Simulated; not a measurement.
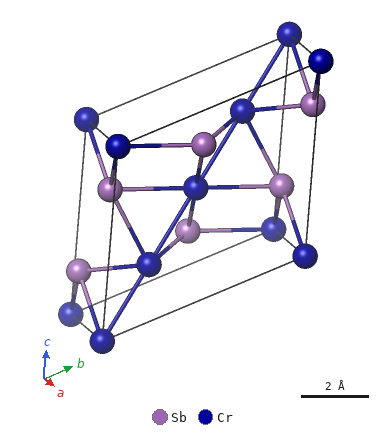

A ball-and-stick rendering, viewed slightly off an axis. The parallelepiped is the cell (the run's own, in a reduced setting).

```xyz
8
Lattice="3.9640 0.0000 0.0000 1.9820 3.4329 5.4161 1.9820 -3.4329 5.4161" Properties=species:S:1:pos:R:3 pbc="T T T"
Sb    5.9458   -1.1442    6.7701
Sb    3.9638    2.2887    6.7701
Sb    3.9638   -2.2887    4.0621
Sb    1.9818    1.1442    4.0621
Cr    0.0000    0.0000    0.0000
Cr    3.9640    0.0000    5.4161
Cr    3.9640    0.0000    8.1242
Cr    3.9640    0.0000    2.7081
```

All computed values are from DFT, PAW plane waves, PBE. Settings: wavefunction cutoff 420 eV, k-points about 0.36 Å⁻¹ apart, Fermi-Dirac smearing of 0.1 eV, spinor wavefunctions. The state is antiferromagnetic. The pressure of the cell is 10 GPa.

### How charged are the atoms, by the Bader scheme?

Cr +0.52 e; Sb -0.52 e.

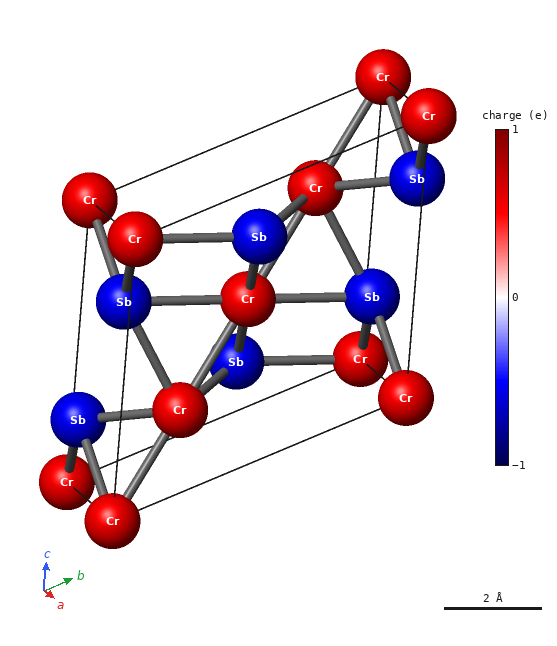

The atoms coloured by those charges.

The model is a generated cell, made by putting these elements into a known structure type (the compound may or may not exist in this form); its atoms and cell weren't optimised. An electronic-structure calculation with the program was run on it.

At this level of theory the cell isn't at rest (compressed, at 10 GPa), so its distances can differ from those at equilibrium, the more so the softer the solid, and its magnetic state may change on relaxation.

Run time: the run behind this (8 atoms in its input) needed 2.1 min of wall time on 4 threads (processor not recorded). The program was a development build.
